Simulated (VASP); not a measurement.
# Te: what the fields show

```cif
data_structure
_symmetry_space_group_name_H-M 'P 1'
_symmetry_Int_Tables_number 1
_cell_length_a 3.8135
_cell_length_b 3.8135
_cell_length_c 3.8135
_cell_angle_alpha 90.000
_cell_angle_beta 90.000
_cell_angle_gamma 90.000
_cell_volume 55.46
loop_
_atom_site_label
_atom_site_type_symbol
_atom_site_fract_x
_atom_site_fract_y
_atom_site_fract_z
_atom_site_occupancy
Te1 Te 0.00000 0.00000 0.00000 1
Te2 Te 0.50000 0.50000 0.50000 1
```

Space group Im-3m.

Level of theory: Kohn-Sham DFT of a periodic cell, PBE, VASP PAW PBE potentials, recommended in VASP 6.6.1.

Core electrons are frozen (PAW), and the valence fields are smoothed inside the atomic spheres.

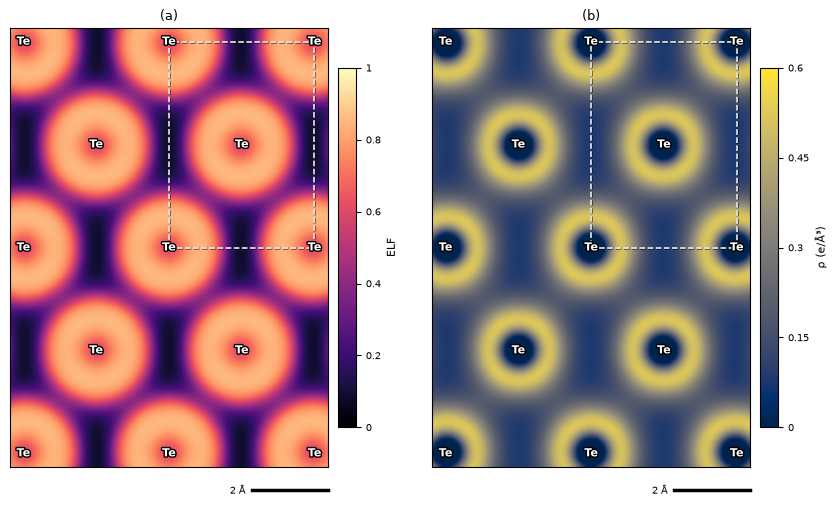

Figure 1. (a) ELF; (b) valence electron density on the (101̄) plane of the conventional cell.

Interpret the plot.

Answer.
- The section cuts through Te sites.
- Te–Te (3.30 Å): ρ at the midpoint is about 0.19 e/Å³; the ELF is about 0.40 at the midpoint.
- Between the atoms the lowest density in this plane is 0.08 e/Å³.

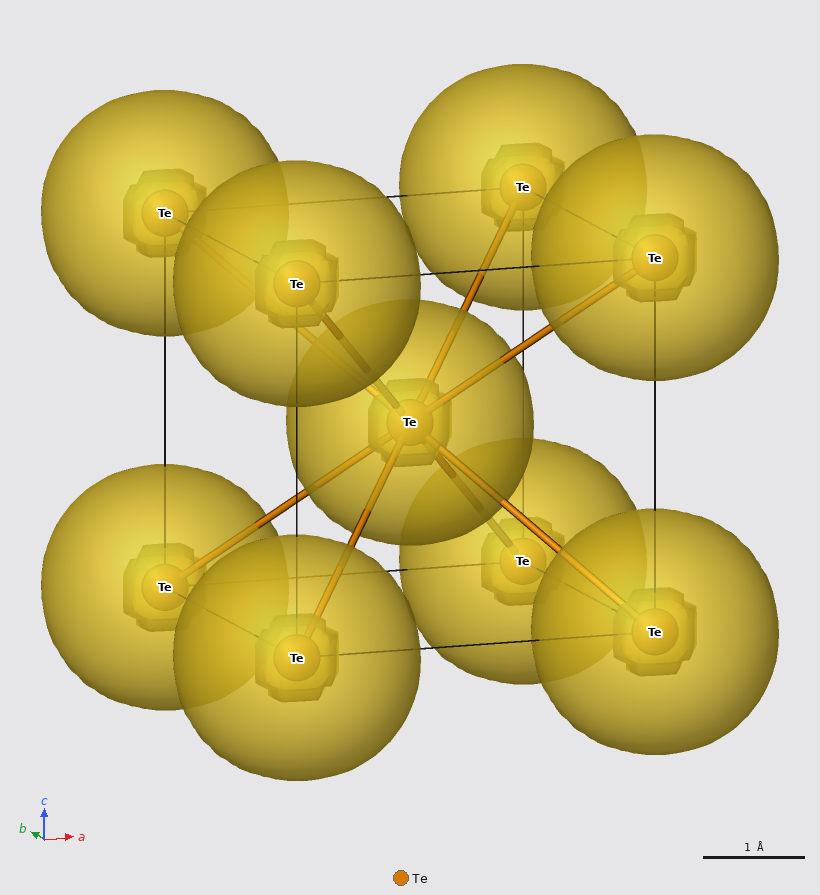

Figure 2. Isosurface of the electron localisation function at 0.7 (yellow), seen slightly off an axis. Only the valence region is drawn (cores and ρ < 0.01 e/Å³ removed). Sticks mark near contacts.

Describe the localisation domains.

Answer. The surface consists of two regions wrapped around Te (the valence shell of each), counted in one cell of 2 atoms. Any copies at cell faces, edges or corners count once.

The PBE single point behind this took 13 s (wall time) on one MPI rank of Intel Xeon Platinum 8559C (Emerald Rapids). The command was `mpirun -np 1 vasp_std > vasp.out`. The host was shared, so the time is rough.
